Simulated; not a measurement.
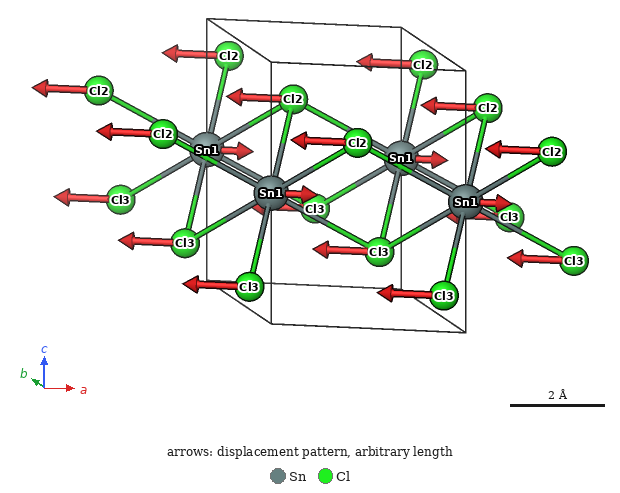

The lowest optical mode of crystalline SnCl2 (a generated structure), space group P-3m1 (No. 164), at the zone centre. Displacements are drawn as red arrows; their common scale and sign are arbitrary. A ball-and-stick model of the cell of the calculation, seen slightly off an axis.

The calculation used DFT PBE+D3(BJ), scalar-relativistic, plane waves, PAW.

The input:
```yaml
crystal:
  lattice:
    - [4.2506305933, 0.0, 0.0]
    - [-2.1253152966, 3.6811540759, 0.0]
    - [0.0, 0.0, 5.7746832666]
  atoms:
    - { symbol: Sn, position: [0.0, 0.0, 0.5] }
    - { symbol: Cl, position: [0.3333333333, 0.6666666667, 0.7583236501] }
    - { symbol: Cl, position: [0.6666666667, 0.3333333333, 0.2416763499] }
basis:
  ecutwfc: 420
kpoints:
  mp_grid: { grid: [10, 10, 6] }
hamiltonian:
  xc: pbe
  dispersion: d3bj
scf:
  occupations: { method: fixed }
output:
  eigenvalues: true
phonons:
  method: dfpt
  dielectric: true
  rigid_motions: translations
  eigenvectors: true
  qmesh: [2, 2, 1]
  temperatures: { t_max: 1000, t_step: 100 }
  qpath:
    path:
      - [[0.0, 0.0, 0.0], [0.5, 0.0, 0.0], [0.33333333, 0.33333333, 0.0], [0.0, 0.0, 0.0], [0.0, 0.0, 0.5], [0.5, 0.0, 0.5], [0.33333333, 0.33333333, 0.5], [0.0, 0.0, 0.5]]
      - [[0.5, 0.0, 0.5], [0.5, 0.0, 0.0]]
      - [[0.33333333, 0.33333333, 0.5], [0.33333333, 0.33333333, 0.0]]
    npoints: 8
```

Launched with:
```bash
dft run input.yaml --threads 1 --pin off --max-ram 2048MiB --backend cpu --events-out ev --progress --plain --runs-dir out
```

Frequencies are those without the non-analytic (LO–TO) term.

Is the structure stable against all modes at this point?

Yes: this softest mode has a real frequency, and so have all others here. That speaks for this wave vector alone: the rest of the zone isn't judged here. This is the E_u mode (doubly degenerate; one member of the set is drawn) at 6.5 meV, the lowest optical level, infrared-active by symmetry. The Cl sublattice moves against the Sn sublattice, along a; the kinetic energy is shared as Cl 63 %, Sn 37 %. Its infrared intensity is 18 (D/Å)²/amu for the set.

Cost: the PBE+D3(BJ) phonon run behind this took 8.6 min (wall time) on one thread of Intel Xeon Platinum 8259CL (Skylake/Cascade Lake), with a peak memory of 1.4 GiB. The host was shared, so the time is rough. The program was a development build.
